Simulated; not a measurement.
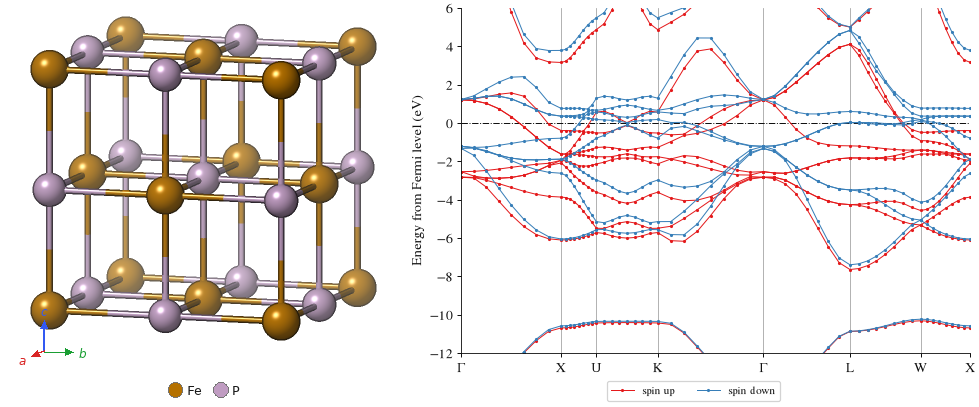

Band structure of FeP, space group Fm-3m (No. 225), 2 atoms in the cell, beside the structure. Method: DFT, PBE, all-electron PAW with datasets made for the crystal, scalar-relativistic, spin-polarised, 13×13×13 k mesh, 280 eV cutoff, Fermi-Dirac smearing of 0.05 eV. Energies are counted from the Fermi level. The path runs straight from each named point to the next.

A metal: bands cross the Fermi level along this path. At K the nearest levels lie 0.52 eV below and 0.18 eV above the Fermi level.

Timing: the run behind this (2 atoms in its input) took 34 s of wall time on one thread (processor not recorded). The program was a development build.
